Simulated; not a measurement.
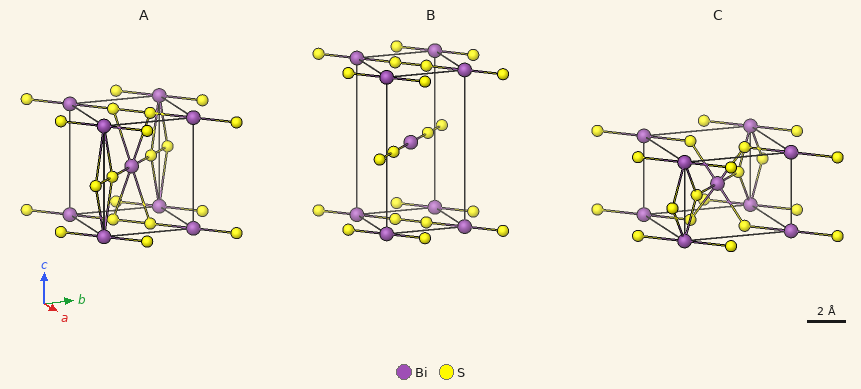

3 geometries from one relaxation of a crystal of BiS$_{2}$ (a generated structure, set up in P4_2/mnm) (coarse preliminary run), in shuffled order. Style: ball-and-stick. Shown: the cell of the calculation, slightly off an axis.

All numbers below come from DFT PBE, scalar-relativistic, plane waves, PAW. Settings: plane-wave cutoff 420 eV; k-point mesh 4 × 4 × 2; occupations gaussian; smearing width 0.1 eV; no spin polarisation; cell and atoms relaxed; force threshold 0.04 eV/Å; at most 70 steps.

### Put them in the order of the run, from the start to the converged end.

B, A, C. They are steps 0, 8, 22, at +1218 meV per atom, +349 meV per atom relative to the last. The energy falls by 1218 meV per atom in 18 accepted moves (22 points after the start). The largest force component goes from 0.86 to 0.0035 eV/Å. Pressure: 21.60 GPa at the start and 0.08 GPa at the end. The line search rejected the trial steps at points 11, 15 of the run, counted from 0. At 2 points the geometry stayed and the basis and grid were re-selected for the new cell (energy shift of 61.1 meV per atom at most each time). The largest moves relative to the cell, 0.35 Å, are those of S atoms. Bi stays in place. Cell: a = b 4.511 → 6.160 Å (+36.5 %), c 8.732 → 4.387 Å (−49.8 %). Volume −6.3 %. Near-neighbour distances that change, for instance: Bi–S 4.462 → 2.718 Å, S–S 1.845 → 3.210 Å, Bi–S 2.267 → 2.751 Å. New near contacts form: Bi–S (4.46 → 2.72 Å). Near contacts open: S–S (1.84 → 3.21 Å). The space group stays P4_2/mnm (No. 136).

The PBE cell relaxation behind this (6 atoms in its input) took 2 min of wall time on one thread of Intel Xeon at 2.7 GHz, with a peak memory of 0.45 GiB. Launch command: `dft run input.yaml --threads 1 --pin off --max-ram 2560MiB --backend cpu --events-out ev --progress --plain --runs-dir out`. The host was shared, so the time is rough. The program was a development build.
